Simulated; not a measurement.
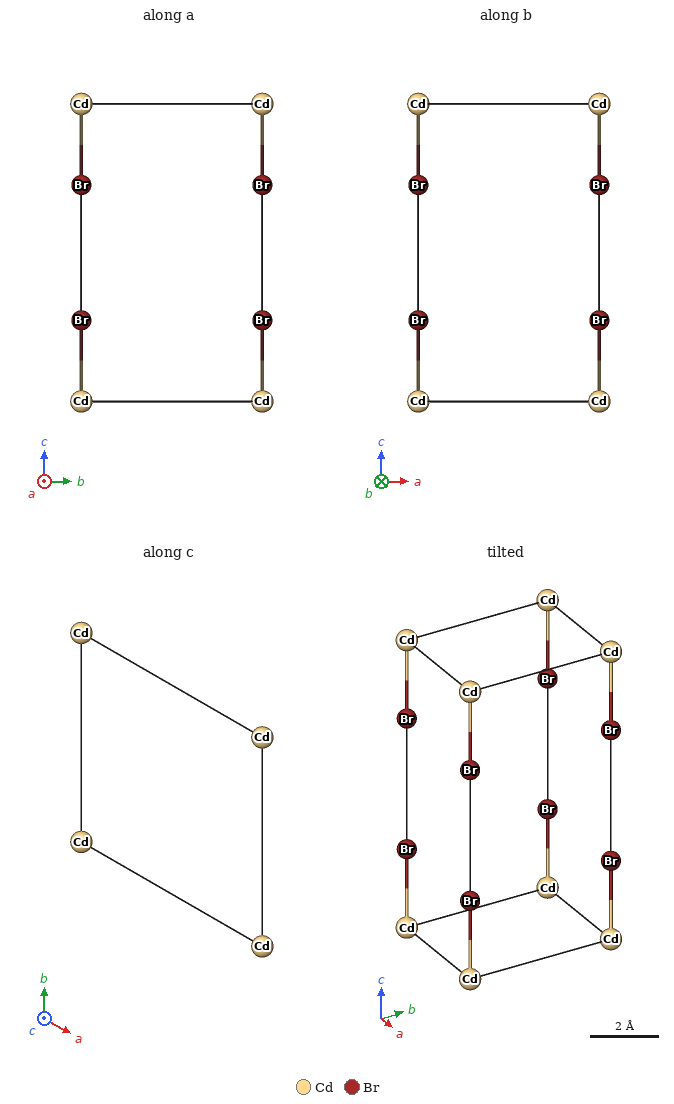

Structure drawing (ball-and-stick), viewed along the a axis, along the b axis, along the c axis and slightly off an axis. The frame is the conventional unit cell; atoms at its boundary are shown with their periodic copies.

Lattice parameters: a = 6.1982 Å, b = 6.1982 Å, c = 8.8242 Å, α = 90.000°, β = 90.000°, γ = 120.000°.

Q: Express the structure as a CIF with its space group and independent sites, with free fractional coordinates to two decimals.

A:
```cif
data_structure
_symmetry_space_group_name_H-M 'P 6/m m m'
_symmetry_Int_Tables_number 191
_cell_length_a 6.1982
_cell_length_b 6.1982
_cell_length_c 8.8242
_cell_angle_alpha 90.000
_cell_angle_beta 90.000
_cell_angle_gamma 120.000
_cell_volume 293.59
loop_
_atom_site_label
_atom_site_type_symbol
_atom_site_symmetry_multiplicity
_atom_site_Wyckoff_symbol
_atom_site_fract_x
_atom_site_fract_y
_atom_site_fract_z
_atom_site_occupancy
Cd1 Cd 1 a 0.00 0.00 0.00 1
Br1 Br 2 e 0.00 0.00 0.73 1
```

The structure was taken from a random cell made by a generator, so it need not be a real form of the compound. Relaxation method: DFT PBE, scalar-relativistic, plane waves, PAW.

The PBE cell relaxation behind this (3 atoms in its input) took 81 s of wall time on one thread of Arm Neoverse V1, with a peak memory of 0.5 GiB. Command: `dft run input.yaml --threads 1 --pin off --max-ram 2048MiB --backend cpu --events-out ev --progress --plain --runs-dir out`. The host was shared with other jobs. The program was a development build.
